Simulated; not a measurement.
**What a change does: single-point calculation on MoS**

System: MoS (Fm-3m, 2 atoms in the cell).
Method of run A: DFT PBEsol, scalar-relativistic, plane waves, PAW, spin-polarised.

The structure was built on a prototype by a generator; it need not be a known phase. Text and figures count atoms from 1; the logs count them from 0 in places.

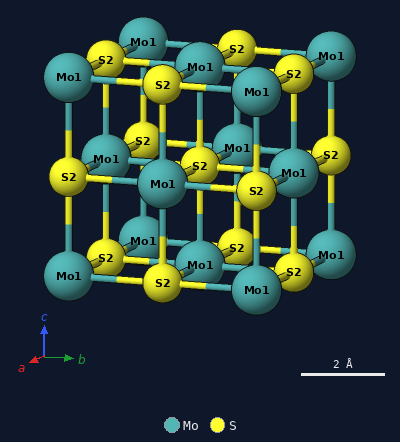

Fig. 1: The structure (ball-and-stick view of the cell 4 times as large as that of the calculation, set on its symmetry axes, seen slightly off an axis; atoms are numbered from 1 in the order of the input). An atom can appear more than once, as a periodic image.

### Input, run A
```yaml
crystal:
  lattice:
    - [0.0, 2.4478204267, 2.4478204267]
    - [2.4478204267, 0.0, 2.4478204267]
    - [2.4478204267, 2.4478204267, 0.0]
  atoms:
    - { symbol: Mo, position: [0.0, 0.0, 0.0], spin: 3.5 }
    - { symbol: S, position: [0.5, 0.5, 0.5] }
basis:
  ecutwfc: 420
kpoints:
  mp_grid: { grid: [14, 14, 14] }
hamiltonian:
  xc: pbesol
scf:
  occupations: { method: gaussian, width: 0.1 }
  lower_state_search: "off"
output:
  forces: true
  stress: true
  eigenvalues: true
  populations: true
magnetization:
  spin_polarized: true
```

Launched with:
```bash
dft run input.yaml --threads 1 --pin off --max-ram 2560MiB --backend cpu --events-out ev --progress --plain --runs-dir out
```

Hardware: 1 thread of Intel Xeon @ 2.70GHz, 189 GiB of memory available, shared host.

### Output, shortened to warnings, some set-up lines, iterations and results (run A)
```
WARN: the starting moments were not kept: the SCF closed with an absolute magnetisation of 7.1e-6 μB, where they sum to 3.5 μB in size (1 site). That is at most 0.1 of that sum. Measured as dr2_m measures the in/out step, that magnetisation stands 1.4e-11 eV from none, at or under the dr2_threshold of 1.0e-7 eV: it is no larger than a step whose dr2_m would equal this threshold. The system may …
Basis set: ecut = 420 eV, 537 PW (Γ), exchange–correlation on 48×48×48 points (8 copies of the dense FFT grid, shifted against one another)
Symmetry: 48 space group operations
k-points: 104 of 2744
Initial density: superposition of atomic densities (chi_scale 0.1, normalization cell)
[...]
SCF iter   1: F=—  HF=-5782.294164 eV  |F-HF|=—  |Δ(HF+E_count)|=         —  Δρ=7.87e-2 (↑7.87e-2 ↓3.30e-2)  dr2=2.52e0  dr2_m=6.02e-1  M=1.784 μB ∫|m|=1.793 μB  β_m=0.30  …
SCF iter   2: F=—  HF=-5781.833439 eV  |F-HF|=—  |Δ(HF+E_count)|=   4.61e-1  Δρ=5.93e-2 (↑5.93e-2 ↓3.12e-2)  dr2=8.10e-1  dr2_m=4.70e-1  M=1.908 μB ∫|m|=1.919 μB  β_m=0.30  …
SCF iter   3: F=—  HF=-5781.777006 eV  |F-HF|=—  |Δ(HF+E_count)|=   5.64e-2  Δρ=3.25e-2 (↑3.25e-2 ↓2.99e-2)  dr2=3.97e-2  dr2_m=2.37e-1  M=1.839 μB ∫|m|=1.850 μB  β_m=0.37  …
SCF iter   4: F=—  HF=-5781.901331 eV  |F-HF|=—  |Δ(HF+E_count)|=   1.24e-1  Δρ=2.88e-2 (↑2.88e-2 ↓2.45e-2)  dr2=2.08e-2  dr2_m=1.85e-1  M=1.524 μB ∫|m|=1.537 μB  β_m=0.38  …
SCF iter   5: F=—  HF=-5782.096120 eV  |F-HF|=—  |Δ(HF+E_count)|=   1.95e-1  Δρ=1.49e-2 (↑1.49e-2 ↓1.49e-2)  dr2=1.01e-3  dr2_m=5.92e-2  M=0.990 μB ∫|m|=1.000 μB  β_m=0.78  …
[... 5 lines ...]
SCF iter  11: F=-5782.198039 eV  HF=-5782.198039 eV  |F-HF|=4.15e-8  |Δ(HF+E_count)|=   1.26e-6  Δρ=1.86e-5 (↑1.63e-5 ↓1.86e-5)  dr2=4.79e-9  dr2_m=7.96e-8  M=-0.002 μB …
SCF iter  12: F=-5782.198039 eV  HF=-5782.198039 eV  |F-HF|=3.41e-9  |Δ(HF+E_count)|=   1.96e-7  Δρ=5.43e-6 (↑4.98e-6 ↓5.43e-6)  dr2=7.58e-10  dr2_m=6.91e-9  M=-0.001 μB …
SCF iter  13: F=-5782.198039 eV  HF=-5782.198039 eV  |F-HF|=4.18e-11  |Δ(HF+E_count)|=   1.67e-8  Δρ=1.16e-6 (↑6.81e-7 ↓1.16e-6)  dr2=1.89e-10  dr2_m=2.09e-10  M=-0.000 μB …
SCF iter  14: F=-5782.198039 eV  HF=-5782.198039 eV  |F-HF|=6.37e-12  |Δ(HF+E_count)|=  5.05e-10  Δρ=1.26e-7 (↑1.26e-7 ↓3.54e-8)  dr2=9.31e-12  dr2_m=9.86e-13  M=-0.000 μB …
SCF 1 converged in 14 iterations: F = -5782.198039 eV  dr2 = 9.31e-12
SCF converged after 14 iterations
Magnetization: -0.0000 μB (10.0000 up, 10.0000 down)
Absolute magnetization: 0.0000 μB (∫|ρ↑−ρ↓|, with the PAW one-centre terms)
Spin contamination: 0.0000 ħ² per cell (⟨S²⟩ above its minimum at these occupations)
Per-site moments (μB) at R_I (Å): [(-5.2558431779507555e-6, 1.00972592601375), (1.519514303654131e-7, 1.00972592601375)]
Free energy (F): -5782.198039 eV
Harris-Foulkes:  -5782.198039 eV  (|F-HF|=6.37e-12)
Internal energy: -5782.185217 eV  (E = F + TS)
E sigma→0 (E₀):  -5782.191628 eV
Entropy (-TS):   -0.012822 eV (-6.411 meV/atom)
Fermi energy:    17.392201 eV
--- Per-component energies (eV) ---
  E_band       = -61.479966
  E_kinetic    = 555.376875
  E_local      = -1017.786413  (includes V_loc(G=0)·N_el)
  E_nonlocal   = 174.986357
  E_hartree    = 347.686159
  E_xc         = -280.175047
  E_vxc        = -318.141646  (∫ρ·V_xc dr)
  E_paw        = -3728.979894  (= ΣΔE_a)
  E_vpaw       = -151.287413  (= ΣTr[D̂ρ^β])
  E_aug_tail   = 0.000044  (compensation charges beyond the density's cutoff)
  E_ewald      = -1833.564547
  E_core_change = 0.271249  (= ΣΔE_core)
  E_smearing   = -0.012822  (= −TS)
  E_closure    = -0.000000  (closes the sum)
  Σ components = -5782.198039   (vs F -5782.198039, Δ=0.00e0)
--- Forces (eV/Å), atoms counted from 1 ---
  atom   1  Mo    -0.00000000     0.00000000    -0.00000000
  atom   2  S      0.00000000    -0.00000000     0.00000000
  max |Σ_I F_I| component: 3.91e-30 eV/Å
--- Stress (GPa, compression-positive) ---
        0.007693      -0.000000       0.000000
       -0.000000       0.007693       0.000000
       -0.000000       0.000000       0.007693
  P = ⅓ Tr σ = 0.0077 GPa (0.077 kbar)
--- Löwdin populations: 2 sites ---
  site symbol       q [e]    m [muB]
     0     Mo     13.9079    -0.0000
     1      S      5.9152     0.0000
  spilling = 0.008845 (of n_electrons = 20.000000)
```

For run B the input was changed thus:
```diff
-  ecutwfc: 420
+  ecutwfc: 500
-  xc: pbesol
+  xc: r2scan
```

What does this change do to the results?

The total energies belong to different methods, so their difference says nothing on which is more stable or more accurate. The net moment of the cell goes from 0.00 to 1.98 μB. The pressure goes from 0.01 to 17.41 GPa. The functional changes from PBEsol to r2SCAN. The SCF takes 18 iterations against 14. The plane waves at Γ go from 537 to 725. On the same kind of shared host run B took about 2 times as long.

### Output, shortened to warnings, some set-up lines, iterations and results (run B)
```
Basis set: ecut = 500 eV, 725 PW (Γ), exchange–correlation on 108×108×108 points (64 copies of the dense FFT grid, shifted against one another)
Symmetry: 48 space group operations
k-points: 104 of 2744
Initial density: superposition of atomic densities (chi_scale 0.1, normalization cell)
[...]
SCF iter   1: F=-5871.774657 eV  HF=-5873.155747 eV  |F-HF|=1.38e0  |Δ(HF+E_count)|=         —  Δρ=6.16e-2 (↑6.16e-2 ↓2.77e-2)  dr2=2.11e0  dr2_τ=6.79e-2  dr2_m=2.82e-1  …
SCF iter   2: F=-5872.625508 eV  HF=-5872.903328 eV  |F-HF|=2.78e-1  |Δ(HF+E_count)|=   2.52e-1  Δρ=4.27e-2 (↑4.27e-2 ↓2.11e-2)  dr2=7.05e-1  dr2_τ=7.54e-3  dr2_m=1.72e-1  …
SCF iter   3: F=-5873.075781 eV  HF=-5873.016334 eV  |F-HF|=5.94e-2  |Δ(HF+E_count)|=   1.13e-1  Δρ=1.49e-2 (↑1.49e-2 ↓9.49e-3)  dr2=4.61e-2  dr2_τ=7.12e-3  dr2_m=7.33e-3  …
SCF iter   4: F=-5873.089592 eV  HF=-5873.060647 eV  |F-HF|=2.89e-2  |Δ(HF+E_count)|=   4.43e-2  Δρ=8.61e-3 (↑8.61e-3 ↓7.43e-3)  dr2=2.00e-2  dr2_τ=6.46e-4  dr2_m=1.02e-3  …
SCF iter   5: F=-5873.092515 eV  HF=-5873.082137 eV  |F-HF|=1.04e-2  |Δ(HF+E_count)|=   2.15e-2  Δρ=4.10e-3 (↑3.64e-3 ↓4.10e-3)  dr2=4.79e-3  dr2_τ=1.19e-4  dr2_m=5.37e-5  …
[... 9 lines ...]
SCF iter  15: F=-5873.093771 eV  HF=-5873.093771 eV  |F-HF|=5.73e-7  |Δ(HF+E_count)|=   7.85e-6  Δρ=4.86e-5 (↑4.86e-5 ↓3.98e-5)  dr2=5.75e-8  dr2_τ=7.20e-8  dr2_m=5.04e-7  …
SCF iter  16: F=-5873.093782 eV  HF=-5873.093782 eV  |F-HF|=5.60e-8  |Δ(HF+E_count)|=   1.12e-5  Δρ=1.54e-5 (↑1.54e-5 ↓1.51e-5)  dr2=1.10e-8  dr2_τ=8.36e-9  dr2_m=5.46e-8  …
SCF iter  17: F=-5873.093783 eV  HF=-5873.093783 eV  |F-HF|=5.36e-9  |Δ(HF+E_count)|=   5.43e-7  Δρ=4.79e-6 (↑4.79e-6 ↓4.47e-6)  dr2=1.15e-9  dr2_τ=7.83e-10  dr2_m=5.02e-9  …
SCF iter  18: F=-5873.093783 eV  HF=-5873.093783 eV  |F-HF|=9.40e-10  |Δ(HF+E_count)|=   6.66e-8  Δρ=3.95e-7 (↑3.95e-7 ↓3.76e-7)  dr2=2.79e-11  dr2_τ=3.79e-12  dr2_m=1.38e-11 …
SCF 1 converged in 18 iterations: F = -5873.093783 eV  dr2 = 2.79e-11
this state was not tested for a lower state beside it, because the mixer in use, unlike msr1, does not test its closes by its own steps (another_mixer; see scf.mixing.algorithm and scf.lower_state_search)
SCF converged after 18 iterations
Magnetization: 1.9765 μB (10.9882 up, 9.0118 down)
Absolute magnetization: 1.9787 μB (∫|ρ↑−ρ↓|, with the PAW one-centre terms)
Spin contamination: 0.0161 ħ² per cell (⟨S²⟩ above its minimum at these occupations)
Per-site moments (μB) at R_I (Å): [(1.4421935475137555, 1.00972592601375), (0.07788442427914823, 1.00972592601375)]
Free energy (F): -5873.093783 eV
Harris-Foulkes:  -5873.093783 eV  (|F-HF|=9.40e-10)
Internal energy: -5873.075836 eV  (E = F + TS)
E sigma→0 (E₀):  -5873.084810 eV
Entropy (-TS):   -0.017946 eV (-8.973 meV/atom)
Fermi energy:    17.471447 eV
--- Per-component energies (eV) ---
  E_band       = -71.754646
  E_kinetic    = 557.927122
  E_local      = -1020.652809  (includes V_loc(G=0)·N_el)
  E_nonlocal   = 174.388039
  E_hartree    = 350.807793
  E_xc         = -272.871820
  E_vxc        = -353.944238  (∫ρ·V_xc dr)
  E_paw        = -3828.778648  (= ΣΔE_a)
  E_vpaw       = -152.303942  (= ΣTr[D̂ρ^β])
  E_aug_tail   = 0.000004  (compensation charges beyond the density's cutoff)
  E_vtau       = 21.215527  (kinetic-family band-sum trace: ∫τ·v_τ [+ j·A + Jᵃ·Aᵃ] dr)
  E_ewald      = -1833.564547
  E_core_change = -0.330970  (= ΣΔE_core)
  E_smearing   = -0.017946  (= −TS)
  E_closure    = 0.000000  (closes the sum)
  Σ components = -5873.093783   (vs F -5873.093783, Δ=0.00e0)
--- Forces (eV/Å), atoms counted from 1 ---
  atom   1  Mo    -0.00000000     0.00000000     0.00000000
  atom   2  S      0.00000000    -0.00000000     0.00000000
  max |Σ_I F_I| component: 5.65e-30 eV/Å
--- Stress (GPa, compression-positive) ---
       17.412654       0.000000       0.000000
       -0.000000      17.412654      -0.000000
       -0.000000       0.000000      17.412654
  P = ⅓ Tr σ = 17.4127 GPa (174.127 kbar)
--- Löwdin populations: 2 sites ---
  site symbol       q [e]    m [muB]
     0     Mo     13.8146     1.9050
     1      S      6.0410     0.0688
  spilling = 0.007218 (of n_electrons = 20.000000)
```

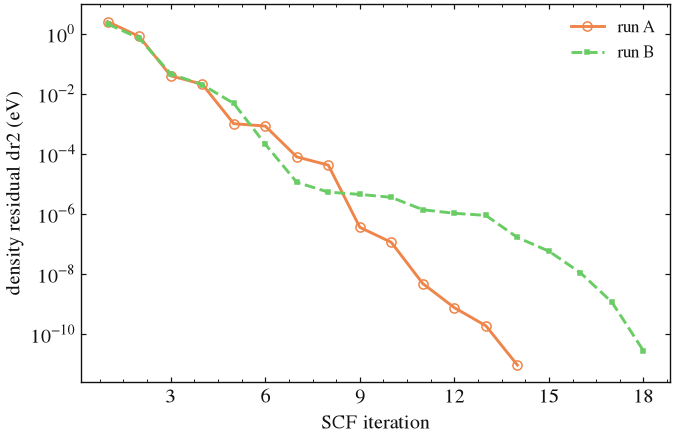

Fig. 2: Convergence of the two runs: density residual dr2 against the SCF iteration. Run A takes 14 iterations in all, and run B takes 18.

### The two runs side by side

```csv
quantity,run A,run B
outcome,converged,converged
free energy per atom (eV),−2891.0990,−2936.5469
"energy per atom, smearing taken to zero (eV)",−2891.0958,−2936.5424
gap on the mesh (eV),0.00,0.00
net moment of the cell (μB),0.00,1.98
absolute moment of the cell (μB),0.00,1.98
pressure (GPa),0.01,17.41
largest force (eV/Å),0.000,0.000
SCF iterations,14,18
irreducible k-points,104,104
plane waves at Γ,537,725
wall time (shared host),12 s,23 s
```

For run A: Warnings: starting moments were lost or changed. For run B: The electronic state found may not be the lowest one. Warnings: no lower state was ruled out. The cell is under a pressure of 17.4 GPa at this level, so it is not at its volume of zero pressure.
